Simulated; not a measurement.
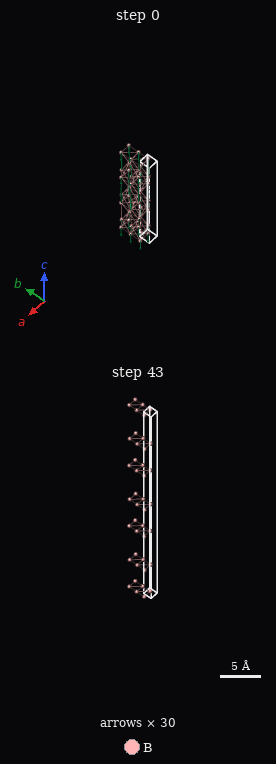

The structure of a crystal of B (a generated structure, set up in P6_3mc) (coarse preliminary run) before (top) and after (bottom) a relaxation, at one scale. The green arrows give the displacements (the part carried along by the change of the cell is left out), magnified 30 times.

Style: ball-and-stick. Shown: the cell of the calculation, repeated 2 × 3 × 1 with one cell outlined, from a free direction.

Level of theory: DFT PBE, scalar-relativistic, plane waves, PAW. Settings: plane-wave cutoff 420 eV; k-point mesh 12 × 12 × 2; occupations gaussian; smearing width 0.1 eV; no spin polarisation; cell and atoms relaxed; force threshold 0.04 eV/Å; at most 70 steps.

### Describe what moved and what it gained.

The largest moves relative to the cell, 0.083 Å, are those of B atoms. The volume changes by +44.4 %, with a = b 2.221 → 1.714 Å (−22.8 %), c 10.816 → 26.208 Å (+142.3 %). Near-neighbour distances that change, for instance: B–B 2.176 → 4.489 Å, B–B 2.211 → 4.483 Å, B–B 2.250 → 4.464 Å, B–B 2.221 → 1.714 Å. Within 0.06 Å the space group is P6_3/mmc at the start and P6_3/mmc at the end; at a tighter tolerance it can be lower. After 37 accepted moves (43 points after the start) the energy has fallen by 1069 meV per atom. The largest force component goes from 0.14 to 0.00063 eV/Å. The pressure goes from −37.47 to 0.17 GPa. The line search rejected the trial steps at points 15, 26 of the run, counted from 0. At 4 points the geometry stayed and the basis and grid were re-selected for the new cell (energy shift of 122 meV per atom at most each time). The run took 4.6 min on 1 thread of Intel(R) Xeon(R) Processor @ 2.50GHz (Skylake/Cascade Lake), with other jobs on the host, peak memory 0.39 GiB.
